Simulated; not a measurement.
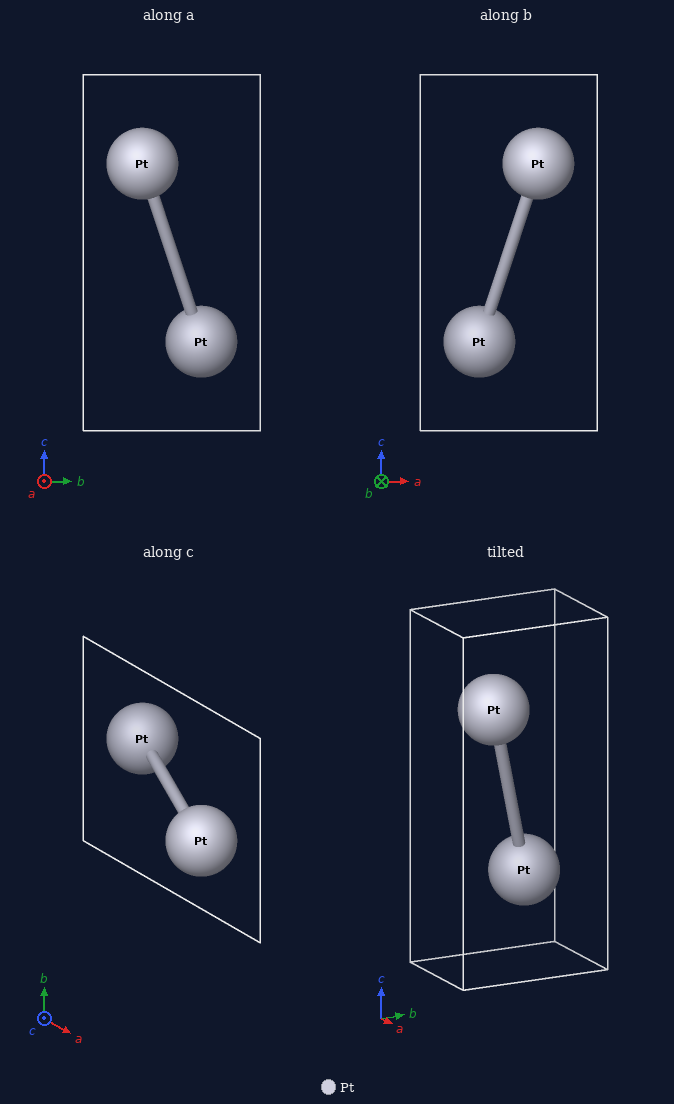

Structure drawing (ball-and-stick), viewed along the a axis, along the b axis, along the c axis and slightly off an axis. Lines trace the edges of the conventional unit cell.

Lattice parameters: a = 2.769 Å, b = 2.769 Å, c = 4.826 Å, α = 90.00°, β = 90.00°, γ = 120.00°. Put a along x and b in the xy plane.

Q: From the views, write a POSCAR file.

A:
```
Pt
1.0
     2.769    0.000    0.000
    -1.385    2.398    0.000
     0.000    0.000    4.826
Pt
2
Direct
  0.3333 0.6667 0.2500
  0.6667 0.3333 0.7500
```

Origin of the cell: a structure type filled with this element by a generator (whether the element takes this form wasn't checked). Earlier steps of the study may have refined or changed the cell and positions. It was run through an electronic-structure code as a DFT input.

At this level of theory the cell isn't at rest (stretched, at -9 GPa), so its distances can differ from those at equilibrium, the more so the softer the solid.

A run of the r2SCAN equation of state behind this (2 atoms in its input) took 35 s of wall time on 2 threads of Arm Neoverse V1, with a peak memory of 0.52 GiB. The host was shared, and the program was a development build.
